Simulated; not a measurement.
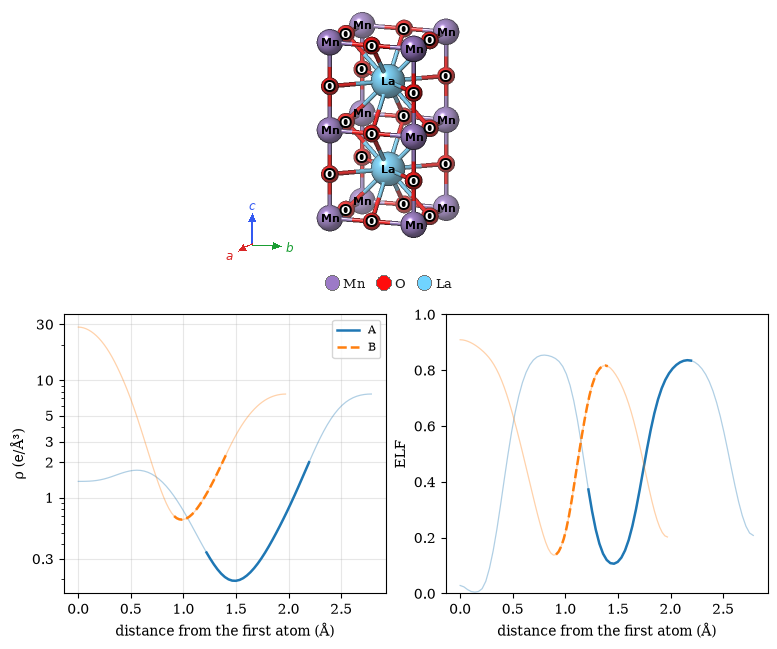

*LaMnO3. Valence pseudo-density and electron localisation function along straight lines between neighbouring atoms. Thin, pale parts lie inside the atomic spheres. The structure is drawn too.*

Space group Pm-3m (the run itself found P4/mmm); built by placing these elements on a known structure type; computed pressure about −12 GPa in this cell; not the lowest SCF solution found, which lies 30 meV/atom lower; Hubbard U of 4.53 eV on Mn d only; spin-polarised.

The calculation used DFT, PAW plane waves, LDA+U.

In a PAW calculation such maps are meaningful between the atoms, not at the nuclei.

```cif
data_structure
_symmetry_space_group_name_H-M 'P 1'
_symmetry_Int_Tables_number 1
_cell_length_a 3.9409
_cell_length_b 3.9409
_cell_length_c 7.8818
_cell_angle_alpha 90.000
_cell_angle_beta 90.000
_cell_angle_gamma 90.000
_cell_volume 122.41
loop_
_atom_site_label
_atom_site_type_symbol
_atom_site_fract_x
_atom_site_fract_y
_atom_site_fract_z
_atom_site_occupancy
Mn1 Mn 0.00000 0.00000 0.00000 1
Mn2 Mn 0.00000 0.00000 0.50000 1
O1 O 0.50000 0.00000 0.00000 1
O2 O 0.50000 0.00000 0.50000 1
O3 O 0.00000 0.50000 0.00000 1
O4 O 0.00000 0.50000 0.50000 1
O5 O 0.00000 0.00000 0.25000 1
O6 O 0.00000 0.00000 0.75000 1
La1 La 0.50000 0.50000 0.25000 1
La2 La 0.50000 0.50000 0.75000 1
```

> Which curve belongs to which contact (La–O and Mn–O)? The first atom named is at distance zero.

Curve A: La–O (2.79 Å): the density is about 0.21 e/Å³ at the midpoint; the ELF is about 0.10 at the midpoint: a closed-shell, largely ionic contact. Curve B: Mn–O (1.97 Å): ρ at the midpoint is about 0.65 e/Å³; the ELF peaks at about 0.80 in the valence shell of O, 0.6 Å from its nucleus, and is about 0.20 at the midpoint; no shared electron pair shows on this line.

The run behind this (10 atoms in its input) needed 45 s of wall time on 2 threads of Arm Neoverse V2. Command: `dft run input.yaml --threads 2 --pin off --max-ram 5120MiB --backend cpu --events-out ev --progress --plain --runs-dir out`. The host was shared, and the program was a development build.
